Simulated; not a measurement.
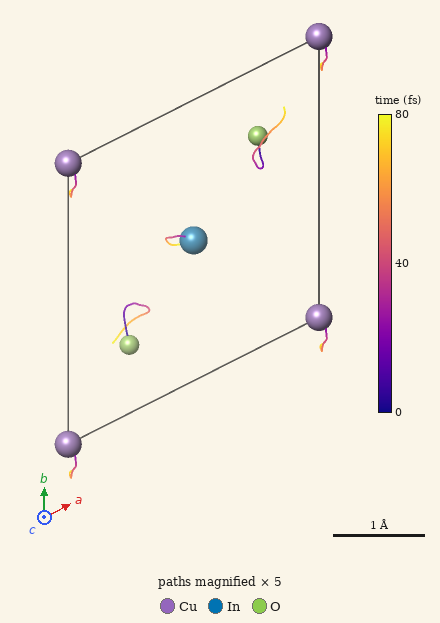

Molecular dynamics of a 4-atom cell of InCuO₂, 80 fs long. Lines trace each atom's path, coloured by time; spheres stand at the starting positions. The excursions are magnified 5 times. Seen along the c axis in the reduced simulation cell.

Method: DFT, PBEsol, plane waves, PAW. Set-up: plane-wave cutoff 420 eV; k-point mesh 4 × 4 × 4; Fermi-Dirac smearing 0.02 eV; Langevin thermostat (NVT); set temperature 200 K; time step 2 fs.

**How do the atoms move?**

In the second half of the run the atoms are, in the root-mean-square, this far from where they began (common drift taken out): O 0.07 Å, Cu 0.07 Å, In 0.05 Å. The run lasts only 80 fs, too short to tell vibration from diffusion.

The run took roughly 4 core-minutes on a shared host.
